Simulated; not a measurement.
# NiTe$_{2}$: band-structure calculation

The run: band-structure calculation of NiTe$_{2}$ (P-3m1, 3 atoms in the cell). Method and program: DFT with r2SCAN, PAW plane waves, no spin polarisation.

The structure is a generated one, with these elements put on the sites of a known structure type; it need not be a known phase. Figures and captions count atoms from 1; the log counts them from 0 in places.

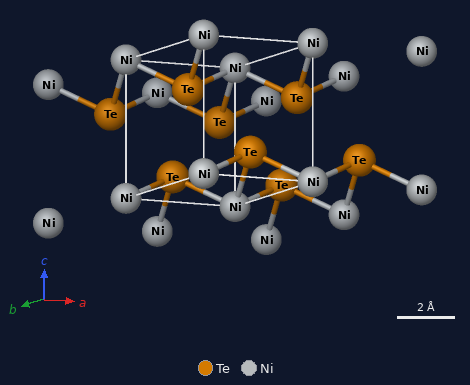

**Figure 1.** The structure as given in the input (ball-and-stick view of the reduced cell, repeated 2 × 2 × 1, seen at an oblique angle).

### Input
```yaml
crystal:
  lattice:
    - [1.97409746, 3.41923479, 0.0]
    - [-1.97409746, 3.41923479, 0.0]
    - [0.0, 0.0, 5.12012934]
  atoms:
    - { symbol: Te, position: [0.3333, 0.3334, 0.254] }
    - { symbol: Te, position: [0.6667, 0.6666, 0.746] }
    - { symbol: Ni, position: [0.0, 0.0, 0.0] }
  symmetry: { tolerance: 0.0003 }
kpoints:
  mp_grid: { grid: [10, 10, 7], shift: [0, 0, 0] }
  band_path:
    path:
      - [0.0, 0.0, 0.0]
      - [0.49999994, 0.50000002, 0.0]
      - [0.33333329, 0.66666675, 0.0]
      - [0.0, 0.0, 0.0]
      - [0.0, 0.0, 0.5]
      - [0.49999994, 0.50000002, 0.5]
      - [0.33333329, 0.66666675, 0.5]
      - [0.0, 0.0, 0.5]
    npoints: 7
magnetization:
  spin_polarized: false
scf:
  occupations: { method: fermi_dirac, width: 0.0483 }
  lower_state_search: "off"
  max_iter: 200
hamiltonian:
  pseudopotentials: { kind: paw }
  xc: r2scan
basis:
  ecutwfc: 500
  fft_grid_basis: typed
output:
  forces: true
  stress: true
  eigenvalues: true
  bader: true
  populations: true
  elf: true
  write_potential: true
  volumetric_format: npy
  dos:
    e_range: [-12, 8]
    de: 0.05
    projected: { site_lists: { Ni: [Ni], Te: [Te] } }
checkpoint:
  read: saved_state
```

### The program's output
```
Warning: the atoms were moved onto the symmetric positions of the space group found under crystal.symmetry.tolerance 3.0e-4 (fractional; no operation is sought that the atoms, as they stand in a round, miss by more than twice it, and no atom is moved by as much as it), and the run uses the moved positions. Before a round's move an operation carried an atom to 3.95e-4 Å from where it should land, the largest such distance. Atom 0 (counting from 0) moved farthest, by 2.28e-4 Å; the longest move in fractions of the cell, of whichever atom, is 0.24 of the tolerance, in 1 round. To run the atoms as typed, lower crystal.symmetry.tolerance until the operations that they miss are no longer found, or set crystal.symmetry.detect: false (a key that needs symmetry detection or time reversal refuses this as the deck is read). The positions used, in the order of the run's atom list: position: [0.3333333333333333, 0.3333333333333333, 0.254]; position: [0.6666666666666666, 0.6666666666666666, 0.746]; position: [0.0, 0.0, 0.0]; The lattice was moved too: crystal.lattice misses the space group found at crystal.symmetry.tolerance 3.0e-4 in a digit that the deck types, which is why this is a warning: making the lattice exact moves one of its numbers by a whole unit of that number's last typed decimal, or more. The operation that it misses by the most changes a squared length by the fraction 1.17e-6. The run uses the lattice that is a stretch of the typed one, with no rotation, onto the one that keeps every operation to a double's rounding (on a very oblique basis the stretch itself rounds by more); the deck's lattice vector that moved farthest moved by 1.33e-6 Å. To run the lattice as typed, set crystal.symmetry.tolerance under 1.17e-6, the least fraction by which an operation that the lattice misses changes a squared length (the same key also sets how far an atom may lie from its image, so lowering it can lose operations that the atoms keep only within it), or set crystal.symmetry.detect: false, as for the atoms. crystal.lattice made exact, in Å and degrees: [[1.9740967932146294, 3.41923594490653, 0.0], [-1.9740967932146294, 3.41923594490653, 0.0], [0.0, 0.0, 5.12012934]]. Pasted over the deck's crystal.lattice, beside positions in fractional coordinates, it runs the same cell (given as lengths and angles, that cell in the form's own orientation, a rigid turn of the misfit's size from the one run here, for which a checkpoint.post_process_only pass over this run's state can be refused: where this run relaxes nothing, give such a pass this deck's own crystal.lattice, as typed; behind a relaxation, as crystal.lattice, the state's own cell, identity.cell in its checkpoint.json), and a matrix so pasted ends this notice, except on a very skew basis of the lattice, where the rounding of the pasted numbers themselves can read as a misfit: the cell is then moved again, and that move is told again. The lattice as run is in this notice's lattice.as_run_ang field (Run.prep()["deck_notices"] in Python, the deck_notice line of an events file, deck_notices of dft run --dry-run=json, or deck_notices in record.json in the deck's checkpoint.write directory).
Engine: dft, x86_64-unknown-linux-gnu
Pseudopotentials: kind: paw
Pseudopotential: Te, paw, valence charge 16, recommended cutoff 500 eV (meta_gga), Te.paw
Pseudopotential: Ni, paw, valence charge 18, recommended cutoff 500 eV (meta_gga), Ni.paw
Functional definition: r2SCAN
  parameter k0 = 0.174
  parameter k1 = 0.065
  parameter a1 = 4.9479
  exchange = r2scan_x(k0 = k0, k1 = k1, a1 = a1)
  correlation = r2scan_c
Crystal: 3 atoms, lattice volume = 69.121 Å³
Basis set: ecut = 500 eV, 1753 PW (Γ), exchange–correlation on 120×120×160 points (64 copies of the dense FFT grid, shifted against one another)
Bands: 30, of which v1, the nominal top of the filled ones, is band 25 counted from 1 (24 counted from 0)
Symmetry: 12 space group operations
Space group: P-3m1 (ITA 164), of the structure as read, at distance tolerance 1.2e-3 Å
k-points: 80 of 700
Non-local potential: Te, projectors of the file, l = 0: 2, l = 1: 2, l = 2: 2, l = 3: 2
Non-local potential: Ni, projectors of the file, l = 0: 3, l = 1: 2, l = 2: 3, l = 3: 1
PAW form: soft (Blöchl's): semilocal exchange-correlation on the pseudo side does not see the compensation charge
PAW frozen core: Te, regenerated for the run's functional (the file was generated under x = pbe(κ = 0.804, μ = 0.2195149727645171), c = pbe(β = 0.06672455060314922))
PAW frozen core: Ni, regenerated for the run's functional (the file was generated under x = pbe(κ = 0.804, μ = 0.2195149727645171), c = pbe(β = 0.06672455060314922))
PAW one-centre angular grid: Te, 590 points (default); XC on 160 Gauss nodes
PAW one-centre angular grid: Ni, 590 points (default); XC on 160 Gauss nodes
Initial density: read from a saved state, or passed on in memory by an earlier SCF of this step, an earlier step, the calling program or the single point that the run made first
Initial wavefunctions: pseudopotential atomic-orbital guess
Functional: x = r2scan, c = r2scan; τ floored in thin density (d = 2e-4 eV/Å³)
iter 1 solved again at ethr=5.02e-6 eV; its pass at ethr=3.10e-3 eV (dr2=2.51e-3 eV) is discarded
SCF iter   1: F=-19835.561702 eV  HF=-19835.557544 eV  |F-HF|=4.16e-3  |Δ(HF+E_count)|=         —  Δρ=2.64e-3  dr2=2.09e-3  dr2_τ=1.27e-3  ethr=5.02e-6  ⟨swp⟩=2.2  Hψ=15782  notcnv=0
preconditioner: auto → LDOS  [metal: Δε(μ)=0.019 eV  Ē_g=8.573 eV  σ=0.048 eV  W_gap=0.10  n_scr=22 (ndim 8)  ℏωp=20.9 eV  f_vac=0.013  D(μ)=1.78/eV (n_scr^D=8)  β→1.0]
SCF iter   2: F=-19835.562169 eV  HF=-19835.563456 eV  |F-HF|=1.29e-3  |Δ(HF+E_count)|=   5.91e-3  Δρ=1.58e-3  dr2=1.42e-3  dr2_τ=2.05e-5  ethr=4.17e-6  ⟨swp⟩=2.0  Hψ=5121  notcnv=0
SCF iter   3: F=-19835.562935 eV  HF=-19835.563101 eV  |F-HF|=1.66e-4  |Δ(HF+E_count)|=   3.55e-4  Δρ=6.44e-4  dr2=1.90e-4  dr2_τ=3.26e-6  ethr=2.83e-6  ⟨swp⟩=2.0  Hψ=4536  notcnv=0
SCF iter   4: F=-19835.563103 eV  HF=-19835.563105 eV  |F-HF|=1.52e-6  |Δ(HF+E_count)|=   3.48e-6  Δρ=1.11e-4  dr2=7.39e-6  dr2_τ=3.61e-7  ethr=3.80e-7  ⟨swp⟩=2.0  Hψ=3005  notcnv=0
SCF iter   5: F=-19835.563112 eV  HF=-19835.563111 eV  |F-HF|=6.69e-7  |Δ(HF+E_count)|=   6.24e-6  Δρ=3.05e-5  dr2=2.35e-7  dr2_τ=4.26e-8  ethr=1.48e-8  ⟨swp⟩=2.0  Hψ=4079  notcnv=0
SCF iter   6: F=-19835.563111 eV  HF=-19835.563112 eV  |F-HF|=5.63e-7  |Δ(HF+E_count)|=   7.91e-7  Δρ=3.44e-5  dr2=6.35e-7  dr2_τ=2.10e-9  ethr=2.00e-10  ⟨swp⟩=10.0  Hψ=18031  notcnv=0
SCF iter   7: F=-19835.563112 eV  HF=-19835.563112 eV  |F-HF|=2.06e-8  |Δ(HF+E_count)|=   1.40e-8  Δρ=6.52e-6  dr2=2.51e-8  dr2_τ=1.29e-10  ethr=2.00e-10  ⟨swp⟩=7.1  Hψ=16076  notcnv=0
SCF 1 converged in 7 iterations: F = -19835.563112 eV  dr2 = 2.51e-8
  greatest PAW one-centre occupation: 1.001 electrons in one spin orbital (limit 2), on the Ni atom at site 2 (counted from 0), in its partial waves of l = 1
NSCF: frozen V_eff on 50 k-points
SCF converged after 7 iterations
Free energy (F): -19835.563112 eV
Harris-Foulkes:  -19835.563112 eV  (|F-HF|=2.06e-8)
Internal energy: -19835.549773 eV  (E = F + TS)
E sigma→0 (E₀):  -19835.556442 eV
Entropy (-TS):   -0.013339 eV (-4.446 meV/atom)
Fermi energy:    11.984194 eV
--- Per-component energies (eV) ---
  E_band       = -874.775831
  E_kinetic    = 643.682919
  E_local      = -6948.635380  (includes V_loc(G=0)·N_el)
  E_nonlocal   = 23.212763
  E_hartree    = 3537.431151
  E_xc         = -308.572227
  E_vxc        = -339.378328  (∫ρ·V_xc dr)
  E_paw        = -11021.061654  (= ΣΔE_a)
  E_vpaw       = -1350.611861  (= ΣTr[D̂ρ^β])
  E_aug_tail   = 0.000189  (compensation charges beyond the density's cutoff)
  E_vtau       = 22.078125  (kinetic-family band-sum trace: ∫τ·v_τ [+ j·A + Jᵃ·Aᵃ] dr)
  E_ewald      = -5761.877176
  E_core_change = 0.269642  (= ΣΔE_core)
  E_smearing   = -0.013339  (= −TS)
  E_closure    = 0.000000  (closes the sum)
  Σ components = -19835.563112   (vs F -19835.563112, Δ=0.00e0)
--- Forces (eV/Å), atoms counted from 1 ---
  atom   1  Te    -0.00000000    -0.00000000    -0.35610119
  atom   2  Te     0.00000000     0.00000000     0.35610119
  atom   3  Ni     0.00000000     0.00000000    -0.00000000
  max |Σ_I F_I| component: 2.89e-19 eV/Å
--- Stress (GPa, compression-positive) ---
       -3.181129       0.000000       0.000000
        0.000000      -3.181129       0.000000
        0.000000       0.000000       0.177559
  P = ⅓ Tr σ = -2.0616 GPa (-20.616 kbar)
--- Band table (eV; the first three rows and the last of 80) ---
  k-point 0: bands = ["-95.1383", "-54.1003", "-54.1003", "-54.0072", "-26.2043", "-26.2043", "-26.2030", "-26.1967", "-26.1748", "-26.1748", "-26.1522", "-26.1522", "-26.1521", "-26.1521", "-2.2578", "1.5088", "5.8137", "8.2358", "8.2358", "9.7691", "9.7691", "10.2328", "12.0097", "12.0097", "12.6086", "12.6086", "14.4685", "15.6685", "17.5012", "18.6812"]
  k-point 1: bands = ["-95.1383", "-54.1003", "-54.1003", "-54.0073", "-26.2033", "-26.2033", "-26.2027", "-26.1970", "-26.1769", "-26.1769", "-26.1527", "-26.1527", "-26.1505", "-26.1505", "-2.1511", "1.1208", "6.3411", "8.2662", "8.2662", "9.7636", "9.7636", "10.2387", "11.8077", "11.8077", "12.8399", "12.8399", "13.9382", "15.8272", "17.6967", "18.3410"]
  k-point 2: bands = ["-95.1383", "-54.1003", "-54.1003", "-54.0072", "-26.2018", "-26.2003", "-26.2003", "-26.1977", "-26.1820", "-26.1820", "-26.1524", "-26.1524", "-26.1487", "-26.1487", "-1.8376", "0.3217", "7.5233", "8.3380", "8.3380", "9.7520", "9.7520", "10.2574", "11.5181", "11.5181", "12.7590", "13.2034", "13.2034", "16.2806", "17.7760", "17.7760"]
  k-point 79: bands = ["-95.1383", "-54.1006", "-54.1006", "-54.0072", "-26.2045", "-26.2040", "-26.1960", "-26.1862", "-26.1837", "-26.1828", "-26.1503", "-26.1494", "-26.1486", "-26.1472", "0.3645", "0.4915", "6.2254", "6.3196", "6.9840", "8.1777", "9.5284", "9.6302", "9.8883", "10.0810", "10.1527", "13.9721", "14.3065", "18.8035", "19.5679", "19.8742"]
--- Löwdin populations: 3 sites ---
  site symbol       q [e]
     0     Te     16.0753
     1     Te     16.0753
     2     Ni     17.5502
  spilling = 0.005984 (of n_electrons = 50.000000)
--- Bader charges: 3 sites ---
  site symbol  charge [e]  shift [e]
     0     Te     -0.0561     0.0035
     1     Te     -0.0562     0.0035
     2     Ni      0.1123     0.0070
  estimated error of the sums over rays = 5.8e-4 e
```

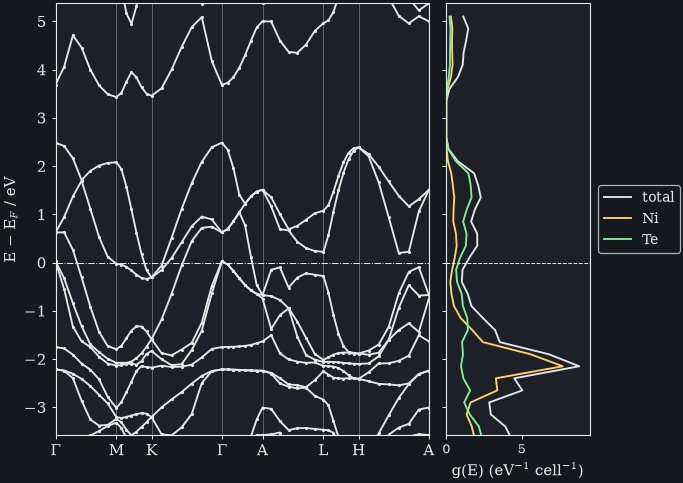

**Figure 2.** Band structure along Γ–M–K–Γ–A–L–H–A and density of states (projected on Löwdin-orthogonalised atomic shells), with energies from the Fermi level. Bands cross the Fermi level: a metal at this level of theory.

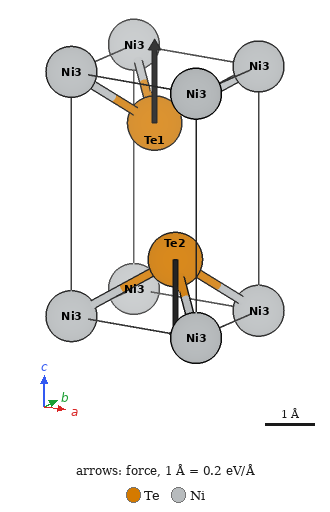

**Figure 3.** Forces on the atoms as black arrows (ball-and-stick view of the reduced cell, seen slightly off an axis; atoms are numbered from 1 in the order of the input). The largest act on Te1, Te2 (0.36 eV/Å). The geometry is not a stationary point of this energy.

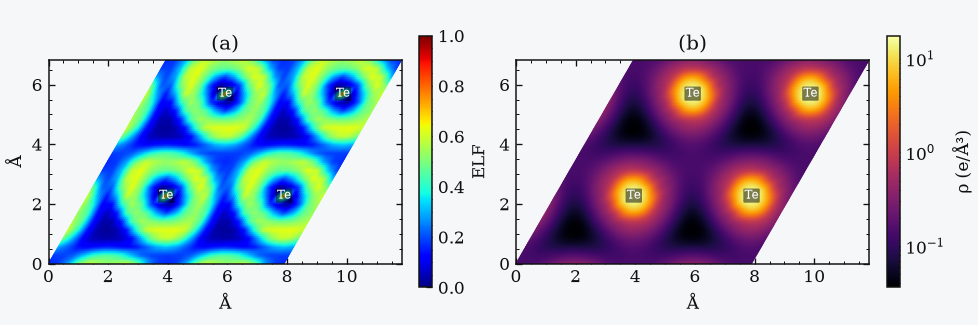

**Figure 4.** (a) electron localisation function; (b) valence pseudo-density on the plane of lattice vectors 1 and 2 of the input at fractional height 0.746 along vector 3, 2 × 2 cells, interpolated from points about 0.3 Å apart. The plane passes within 0.2 Å of Te sites. The density in this plane falls to 0.036 e/Å³ at its lowest. The fields are smooth PAW fields, not the true ones close to the nuclei.

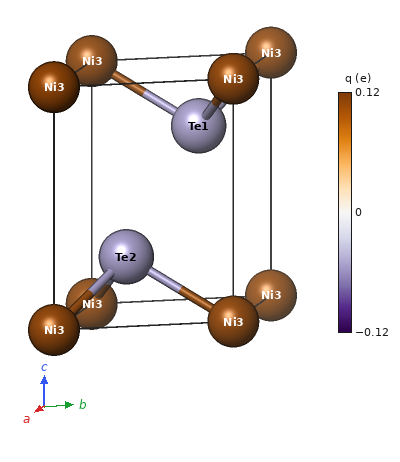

**Figure 5.** Bader charges, as the colour of each atom (ball-and-stick view of the reduced cell, seen slightly off an axis; atoms are numbered from 1 in the order of the input). By element: Te −0.06 and Ni +0.11 e.

### Results in brief

```tsv
quantity	value
outcome	converged
space group (tolerance 0.01 Å)	P-3m1 (164)
electrons treated	50
free energy	−19835.5631 eV
Fermi energy	11.984 eV
pressure	−2.06 GPa
electronic character	metal
largest force (length of the vector)	0.356 eV/Å
hardware	1 thread of an x86-64 CPU, shared host
wall time	27 s
peak memory	0.74 GiB
```

### Remarks

Warnings of the run: the structure was made exactly symmetric. The run has no spin polarisation, so a magnetic state may lie lower.
